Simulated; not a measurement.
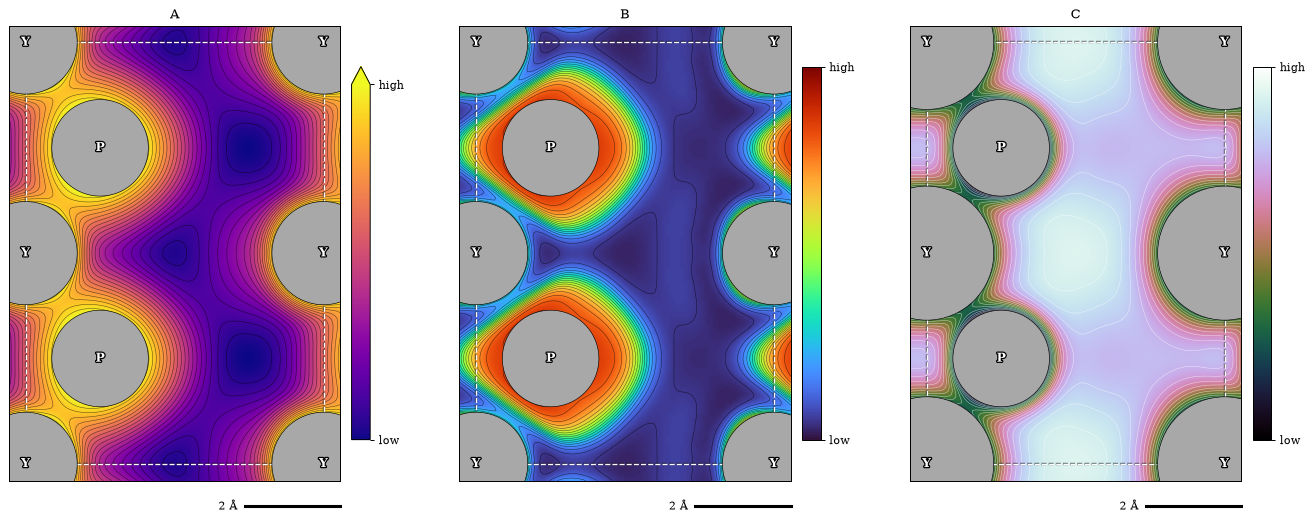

YP: 3 fields on the (101) plane of the conventional cell, with unlabelled colour scales. Grey discs cover the atomic cores.

Space group F-43m; started from the zincblende prototype, which need not be the ambient phase.

The calculation used an electronic-structure code, DFT PBEsol, scalar-relativistic, plane waves, PAW.

```cif
data_structure
_symmetry_space_group_name_H-M 'P 1'
_symmetry_Int_Tables_number 1
_cell_length_a 6.2239
_cell_length_b 6.2239
_cell_length_c 6.2239
_cell_angle_alpha 90.000
_cell_angle_beta 90.000
_cell_angle_gamma 90.000
_cell_volume 241.10
loop_
_atom_site_label
_atom_site_type_symbol
_atom_site_fract_x
_atom_site_fract_y
_atom_site_fract_z
_atom_site_occupancy
Y1 Y 0.50000 0.50000 0.00000 1
Y2 Y 0.00000 0.50000 0.50000 1
Y3 Y 0.00000 0.00000 0.00000 1
Y4 Y 0.50000 0.00000 0.50000 1
P1 P 0.25000 0.75000 0.25000 1
P2 P 0.75000 0.75000 0.75000 1
P3 P 0.75000 0.25000 0.25000 1
P4 P 0.25000 0.25000 0.75000 1
```

> Which field does each panel show? The fields are: electron localisation function, electrostatic potential energy of an electron and valence pseudo-density.

Panel A: valence pseudo-density. Panel B: electron localisation function. Panel C: electrostatic potential energy of an electron (low next to the atoms, rising into the space between them). From the grid: Y–P (2.70 Å): ρ at the midpoint is about 0.34 e/Å³; the ELF peaks at about 0.85 in the valence shell of P, 0.9 Å from its nucleus, and is about 0.40 at the midpoint.

Cost: the PBEsol single point behind this (2 atoms in its input) took 6.8 s of wall time on 4 threads (processor not recorded). Command: `dft run input.yaml --threads 4 --pin off --max-ram 4096MiB --backend cpu --events-out ev --progress --plain --runs-dir out`. The program was a development build.
